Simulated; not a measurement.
## Geometry relaxation of MoS (part 2 of 2)

Continued. System: MoS (2 atoms in the cell). Method: DFT PBE, scalar-relativistic, plane waves, PAW, spin-polarised; cutoff 420 eV, 20×20×20 k-mesh, Gaussian smearing of 0.1 eV, collinear spins. The structure was made by a generator, so it may or may not be a known phase.

Geometry of the input (Å; fractional positions):
```
0.0000  2.4805  2.4805
2.4805  0.0000  2.4805
2.4805  2.4805  0.0000
Mo 0.5000  0.5000  0.5000
S  0.0000  0.0000  0.0000
```

Log, continued
```
SCF iter   1: F=—  HF=-5857.679192 eV  |F-HF|=—  |Δ(HF+E_count)|=         —  Δρ=1.97e-4 (↑1.20e-4 ↓1.97e-4)  dr2=4.88e-5  dr2_m=9.05e-7  M=0.003 μB ∫|m|=0.003 μB  β_m=0.65  ethr=2.27e-7  ⟨swp⟩=2.1  Hψ=45433  notcnv=0
preconditioner: auto → none  [metal: Δε(μ)=0.001 eV  Ē_g=9.527 eV  σ=0.100 eV  W_gap=0.01  n_scr=0 (ndim 8)  ℏωp=23.3 eV  f_vac=0.000  D(μ)=2.90/eV (n_scr^D=26)]
SCF iter   2: F=—  HF=-5857.679157 eV  |F-HF|=—  |Δ(HF+E_count)|=   3.52e-5  Δρ=1.36e-4 (↑1.36e-4 ↓1.24e-4)  dr2=2.92e-5  dr2_m=1.82e-8  M=0.002 μB ∫|m|=0.002 μB  β_m=0.34  ethr=2.27e-7  ⟨swp⟩=2.0  Hψ=11898  notcnv=0
SCF iter   3: F=—  HF=-5857.679168 eV  |F-HF|=—  |Δ(HF+E_count)|=   1.16e-5  Δρ=4.13e-5 (↑4.13e-5 ↓3.09e-5)  dr2=9.64e-7  dr2_m=3.58e-8  M=0.002 μB ∫|m|=0.002 μB  β_m=0.61  ethr=1.46e-7  ⟨swp⟩=2.0  Hψ=10307  notcnv=0
SCF iter   4: F=—  HF=-5857.679184 eV  |F-HF|=—  |Δ(HF+E_count)|=   1.60e-5  Δρ=1.77e-5 (↑1.44e-5 ↓1.77e-5)  dr2=4.95e-7  dr2_m=2.08e-9  M=0.002 μB ∫|m|=0.002 μB  β_m=0.80  ethr=4.82e-9  ⟨swp⟩=2.0  Hψ=12922  notcnv=0
SCF iter   5: F=—  HF=-5857.679188 eV  |F-HF|=—  |Δ(HF+E_count)|=   4.16e-6  Δρ=1.76e-5 (↑1.16e-5 ↓1.76e-5)  dr2=4.45e-7  dr2_m=4.86e-9  M=0.002 μB ∫|m|=0.002 μB  β_m=0.90  ethr=2.47e-9  ⟨swp⟩=2.0  Hψ=10537  notcnv=0
SCF iter   6: F=—  HF=-5857.679190 eV  |F-HF|=—  |Δ(HF+E_count)|=   1.30e-6  Δρ=8.09e-6 (↑3.69e-6 ↓8.09e-6)  dr2=3.48e-8  dr2_m=6.58e-9  M=0.002 μB ∫|m|=0.002 μB  β_m=0.95  ethr=2.23e-9  ⟨swp⟩=2.4  Hψ=12104  notcnv=0
iter 7 did not close the SCF: its close was put off for a magnetic moment that had not settled (scf_convergence_deferred on its scf_iter line)
SCF iter   7: F=-5857.679190 eV  HF=-5857.679190 eV  |F-HF|=7.33e-8  |Δ(HF+E_count)|=   1.08e-7  Δρ=7.64e-6 (↑4.92e-6 ↓7.64e-6)  dr2=8.26e-8  dr2_m=9.16e-10  M=0.002 μB ∫|m|=0.002 μB  β_m=0.98  ethr=1.74e-10  ⟨swp⟩=5.0  Hψ=38790  notcnv=0
SCF iter   8: F=—  HF=-5857.679190 eV  |F-HF|=—  |Δ(HF+E_count)|=   6.61e-8  Δρ=8.65e-6 (↑3.90e-6 ↓8.65e-6)  dr2=2.73e-8  dr2_m=9.07e-9  M=0.002 μB ∫|m|=0.002 μB  β_m=0.98  ethr=1.74e-10  ⟨swp⟩=1.9  Hψ=9764  notcnv=0
iter 9 did not close the SCF: its close was put off for a magnetic moment that had not settled (scf_convergence_deferred on its scf_iter line)
SCF iter   9: F=-5857.679190 eV  HF=-5857.679190 eV  |F-HF|=3.65e-8  |Δ(HF+E_count)|=   6.85e-8  Δρ=5.17e-6 (↑3.67e-6 ↓5.17e-6)  dr2=4.13e-8  dr2_m=2.95e-10  M=0.001 μB ∫|m|=0.001 μB  β_m=0.99  ethr=1.36e-10  ⟨swp⟩=4.7  Hψ=39718  notcnv=0
SCF iter  10: F=-5857.679190 eV  HF=-5857.679190 eV  |F-HF|=1.22e-9  |Δ(HF+E_count)|=   3.97e-9  Δρ=9.03e-7 (↑7.02e-7 ↓9.03e-7)  dr2=1.38e-9  dr2_m=4.52e-12  M=-0.000 μB ∫|m|=0.000 μB  ethr=1.36e-10  ⟨swp⟩=4.9  Hψ=40128  notcnv=0
the starting moments were not kept: the SCF closed with an absolute magnetisation of 1.0e-4 μB, where they sum to 0.43 μB in size (1 site). That is at most 0.1 of that sum. Measured as dr2_m measures the in/out step, that magnetisation stands 3.2e-9 eV from none, at or under the dr2_threshold of 2.0e-7 eV: it is no larger than a step whose dr2_m would equal this threshold.
SCF 2 converged in 10 iterations: F = -5857.679190 eV  dr2 = 1.38e-9
relax step   2: F+E_penalty+E_count = -5857.67918987 eV  Δ(F+E_penalty+E_count) = -1.203e-4 eV  max|allowed force component| = 1.609e-29 eV/Å  Δτ_max = 0.0000 Å  P = +0.044 GPa  Ω = 30.437 Å³  energy of the carried Pulay correction = +1.417e-5 eV  (10 SCF iters, dr2 threshold 2.00e-7 eV, accepted)
Initial wavefunctions: pseudopotential atomic-orbital guess (no wavefunctions were taken with the density)
iter 1 solved again at ethr=9.76e-8 eV; its pass at ethr=3.10e-3 eV (dr2=1.95e-5 eV) is discarded
SCF iter   1: F=—  HF=-5857.679177 eV  |F-HF|=—  |Δ(HF+E_count)|=         —  Δρ=1.85e-6 (↑1.81e-6 ↓1.85e-6)  dr2=4.93e-10  dr2_m=2.77e-11  M=-0.000 μB ∫|m|=0.000 μB  β_m=0.65  ethr=9.76e-8  ⟨swp⟩=3.0  Hψ=63093  notcnv=0
eigensolver tolerance schedule: the retry pair's looser diagonalisation over-reported the residual by 39628.50 of it (diagonalisation noise at an unbounded share of the residual, at the tolerance the schedule requests for it); recorded, not acted on — ethr = c·dr2/N_el stays at c = 1.0e-1
preconditioner: auto → none  [metal: Δε(μ)=0.003 eV  Ē_g=9.525 eV  σ=0.100 eV  W_gap=0.02  n_scr=0 (ndim 8)  ℏωp=23.3 eV  f_vac=0.000  D(μ)=2.90/eV (n_scr^D=26)]
SCF iter   2: F=—  HF=-5857.679176 eV  |F-HF|=—  |Δ(HF+E_count)|=   6.04e-7  Δρ=9.52e-7 (↑8.09e-7 ↓9.52e-7)  dr2=2.07e-10  dr2_m=2.94e-11  M=-0.000 μB ∫|m|=0.000 μB  β_m=0.65  ethr=2.46e-12  ⟨swp⟩=3.0  Hψ=14955  notcnv=0
SCF iter   3: F=—  HF=-5857.679176 eV  |F-HF|=—  |Δ(HF+E_count)|=  2.47e-10  Δρ=3.77e-7 (↑3.77e-7 ↓2.43e-7)  dr2=2.95e-11  dr2_m=2.27e-11  M=-0.000 μB ∫|m|=0.000 μB  β_m=0.62  ethr=1.04e-12  ⟨swp⟩=2.0  Hψ=10852  notcnv=0
SCF iter   4: F=-5857.679176 eV  HF=-5857.679176 eV  |F-HF|=1.82e-12  |Δ(HF+E_count)|=  1.64e-11  Δρ=1.32e-7 (↑1.18e-7 ↓1.32e-7)  dr2=2.41e-12  dr2_m=2.36e-12  M=-0.000 μB ∫|m|=0.000 μB  ethr=1.00e-12  ⟨swp⟩=4.0  Hψ=30427  notcnv=0
the starting moments were not kept: the SCF closed with an absolute magnetisation of 8.3e-5 μB, where they sum to 0.43 μB in size (1 site). That is at most 0.1 of that sum.
SCF 3 converged in 4 iterations: F = -5857.679176 eV  dr2 = 2.41e-12
relax step   3: F+E_penalty+E_count = -5857.67917641 eV  Δ(F+E_penalty+E_count) = +1.346e-5 eV  max|allowed force component| = 2.311e-29 eV/Å  Δτ_max = 0.0000 Å  P = +0.044 GPa  Ω = 30.437 Å³  stress off target by 4.36e-2 GPa  SCF on the basis re-selected at this cell (its energy is not comparable with the rows above)  (4 SCF iters)
```

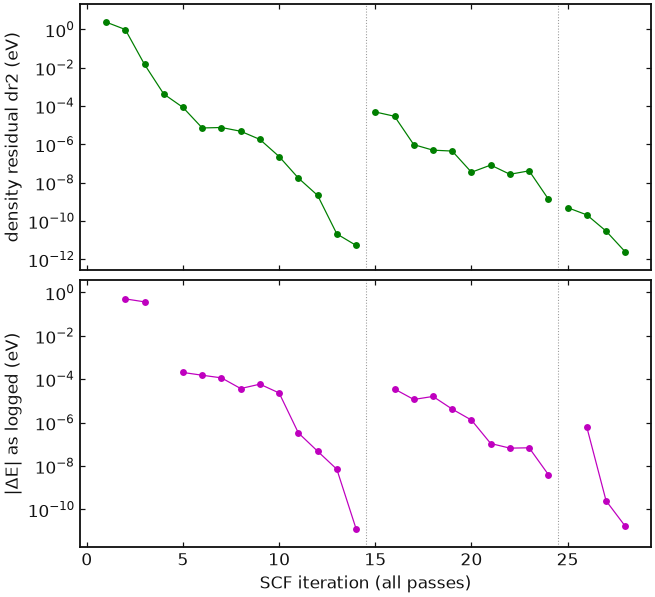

*Convergence of the self-consistent field: density residual dr2 and size of the energy change against the SCF iteration. The dotted lines part the SCF passes of the relaxation: geometry steps, rejected trials and re-solves on a re-selected basis.*

The passes take 14, 10 and 4 iterations.

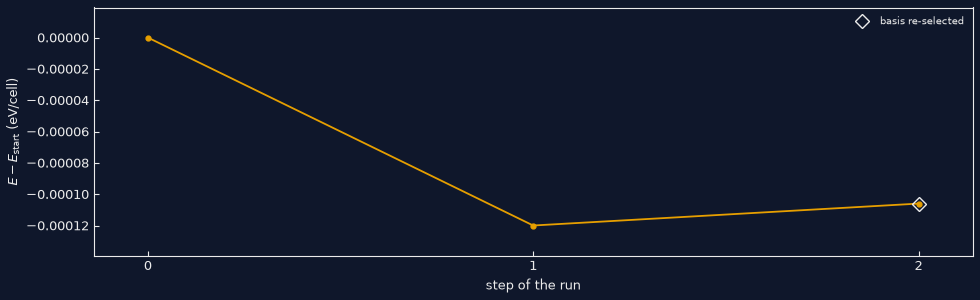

*Progress of the relaxation, step by step (the first geometry is step 0 here and step 1 in the log).*

The atoms keep their places relative to the cell (all moves are under 0.005 Å). After 1 geometry step the energy has fallen by 0.1 meV per cell of the calculation. All forces vanish by symmetry, so only the cell relaxes. Pressure: −0.44 GPa at the start and 0.04 GPa at the end. A last SCF at the same geometry on a re-selected plane-wave basis shifts the energy by +0.0 meV per cell of the calculation.

```
basis re-selected at this cell: Δ(F+E_penalty+E_count) = +1.346e-5 eV, ΔP = -0.000 GPa vs the last step (what re-selecting the basis moved, of the pressure what is left beyond the Pulay correction that the steps carried, after the strain that the cell walked since its last selection, with what the two solves' SCF thresholds leave and, on support functions, any second-order correction that the steps lacked; it is no measure of the basis error at this ecutwfc). This SCF's stress stands 4.36e-2 GPa from its target on what of the cell is left free (relax.cell.stress_tol is 5.00e-2 GPa) and its largest allowed force component is 2.31e-29 eV/Å (relax.f_tol is 1.00e-2 eV/Å): within both
SCF converged after 4 iterations
Magnetization: -0.0001 μB (10.0000 up, 10.0000 down)
Absolute magnetization: 0.0001 μB (∫|ρ↑−ρ↓|, with the PAW one-centre terms)
Spin contamination: 0.0000 ħ² per cell (⟨S²⟩ above its minimum at these occupations)
Per-site moments (μB) at R_I (Å): [(-6.316147872003616e-5, 1.0222296022666428), (-5.030486074145983e-7, 1.0222296022666428)]
Free energy (F): -5857.679176 eV
Harris-Foulkes:  -5857.679176 eV  (|F-HF|=1.82e-12)
Internal energy: -5857.664667 eV  (E = F + TS)
E sigma→0 (E₀):  -5857.671922 eV
Entropy (-TS):   -0.014510 eV (-7.255 meV/atom)
Fermi energy:    16.763591 eV
--- Per-component energies (eV) ---
  E_band       = -73.043351
  E_kinetic    = 553.686730
  E_local      = -1046.595166  (includes V_loc(G=0)·N_el)
  E_nonlocal   = 173.000540
  E_hartree    = 357.275932
  E_xc         = -281.420794
  E_vxc        = -317.741090  (∫ρ·V_xc dr)
  E_paw        = -3802.475154  (= ΣΔE_a)
  E_vpaw       = -149.946322  (= ΣTr[D̂ρ^β])
  E_aug_tail   = 0.000055  (compensation charges beyond the density's cutoff)
  E_ewald      = -1811.136809
  E_smearing   = -0.014510  (= −TS)
  E_closure    = -0.000000  (closes the sum)
  Σ components = -5857.679176   (vs F -5857.679176, Δ=0.00e0)
--- Forces (eV/Å), atoms counted from 1 ---
  atom   1  Mo     0.00000000    -0.00000000     0.00000000
  atom   2  S     -0.00000000     0.00000000     0.00000000
  max |Σ_I F_I| component: 4.21e-29 eV/Å
--- Stress (GPa, compression-positive) ---
        0.043640       0.000000      -0.000000
        0.000000       0.043640       0.000000
       -0.000000       0.000000       0.043640
  P = ⅓ Tr σ = 0.0436 GPa (0.436 kbar)
--- Band table (eV; the first three rows and the last of 512) ---
  k-point 0 ↑: bands = ["-44.7102", "-18.7810", "-18.7810", "-18.7810", "0.4222", "13.7888", "13.7888", "13.7888", "14.3623", "14.3623", "14.3623", "14.7787", "14.7787", "20.2372", "25.4247"]
  k-point 1 ↑: bands = ["-44.7098", "-18.7862", "-18.7815", "-18.7815", "0.4588", "13.3855", "13.4172", "13.4172", "14.4399", "14.4399", "14.6320", "15.1691", "15.1691", "20.3984", "25.4870"]
  k-point 2 ↑: bands = ["-44.7086", "-18.8015", "-18.7831", "-18.7831", "0.5668", "12.6944", "12.8445", "12.8445", "14.5740", "14.5740", "14.9618", "15.8940", "15.8940", "20.8365", "25.6081"]
  k-point 255 ↓: bands = ["-44.6885", "-18.9055", "-18.9055", "-18.8585", "2.0120", "10.3355", "10.4316", "10.4316", "16.1043", "16.1043", "17.4990", "17.5019", "17.9612", "24.7595", "25.2344"]
--- Relaxed structure (2 steps of the walk, 2 accepted, 1 SCFs on fresh bases) ---
  F+E_penalty+E_count = -5857.67917641 eV   max|allowed force component| = 2.311e-29 eV/Å   (the final SCF, on the basis selected at the relaxed cell)
  cell:  # Å, volume = 30.4371 Å³
    - [1.146458707401508e-34, 2.478132369131255, 2.478132369131255]
    - [2.478132369131255, 1.019074406579118e-34, 2.478132369131255]
    - [2.478132369131255, 2.478132369131255, -2.547686016447795e-35]
  atoms:
    - { symbol: Mo, position: [0.5, 0.5, 0.5] }
    - { symbol: S, position: [1.718683770629032e-36, -1.4153866346356735e-36, -2.1230799519535104e-36] }
--- Löwdin populations: 2 sites ---
  site symbol       q [e]    m [muB]
     0     Mo     13.8658    -0.0001
     1      S      5.9720     0.0000
  spilling = 0.008110 (of n_electrons = 20.000000)
```

File populations.tsv
```
# site	symbol	l	j	q_up	q_dn
# orbitals = lowdin
# n_electrons = 20.000000
# spilling = 0.008110
0	Mo	0_4S	-	0.985948	0.985948
0	Mo	0_5S	-	0.226063	0.226064
0	Mo	1_4P	-	2.995370	2.995370
0	Mo	2_4D	-	2.725492	2.725573
1	S	0_3S	-	0.797914	0.797915
1	S	1_3P	-	2.188067	2.188066
```

Trajectory as extended XYZ (Å, eV, eV/Å), 3 frames, from step=1 to step=3
```
2
Lattice="0.0000 2.4805 2.4805 2.4805 0.0000 2.4805 2.4805 2.4805 0.0000" Properties=species:S:1:pos:R:3:forces:R:3 step=1 energy=-5857.67907 pressure_GPa=-0.44
Mo    2.4805    2.4805    2.4805    0.0000   0.0000   0.0000
S     0.0000    0.0000    0.0000    0.0000   0.0000   0.0000
2
Lattice="0.0000 2.4781 2.4781 2.4781 0.0000 2.4781 2.4781 2.4781 0.0000" Properties=species:S:1:pos:R:3:forces:R:3 step=2 energy=-5857.67919 pressure_GPa=0.04
Mo    2.4781    2.4781    2.4781    0.0000   0.0000   0.0000
S     0.0000    0.0000    0.0000    0.0000   0.0000   0.0000
2
Lattice="0.0000 2.4781 2.4781 2.4781 0.0000 2.4781 2.4781 2.4781 0.0000" Properties=species:S:1:pos:R:3:forces:R:3 step=3 energy=-5857.67918 pressure_GPa=0.04
Mo    2.4781    2.4781    2.4781    0.0000   0.0000   0.0000
S     0.0000    0.0000    0.0000    0.0000   0.0000   0.0000
```

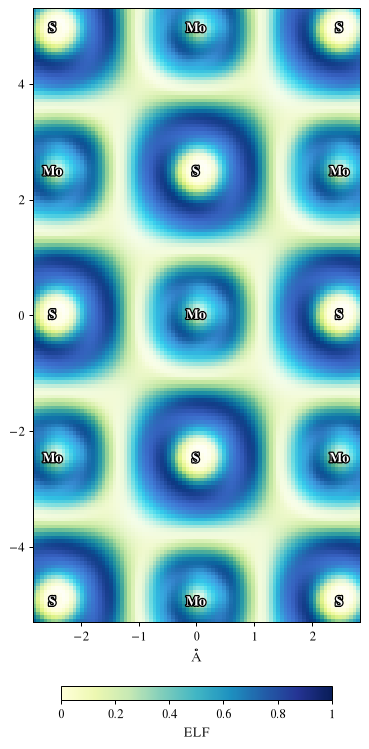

*Electron localisation function on the (010) plane of the conventional cell.*

The section cuts through Mo and S sites. Mo–S (2.48 Å): the ELF is about 0.30 at the midpoint. The strong features right at Mo lie inside the PAW spheres (semicore, d or f shells) and say nothing about bonding. The fields are those of the smooth PAW valence density.

Key numbers

| quantity | value |
| --- | --- |
| outcome | converged |
| space group (tolerance 0.01 Å) | Fm-3m (225) |
| electrons treated | 20 |
| free energy | −5857.6792 eV |
| Fermi energy | 16.764 eV |
| gap on the k-point mesh | none (metallic) |
| net moment of the cell | 0.00 μB |
| integrated absolute moment | 0.00 μB |
| pressure | 0.04 GPa |
| final volume | 30.44 Å³ |
| largest force (length of the vector) at the end | under 0.001 eV/Å |
| final cell | a = 3.505 Å, b = 3.505 Å, c = 3.505 Å, α = 60.00°, β = 60.00°, γ = 60.00° |
| wall time | 2 min |
| peak memory | 0.52 GiB |

Notes

The program warns: starting moments were lost or changed.

Hardware: one thread of Intel Xeon at 2.5 GHz (Skylake/Cascade Lake). The host was shared with other jobs. The program was a development build.
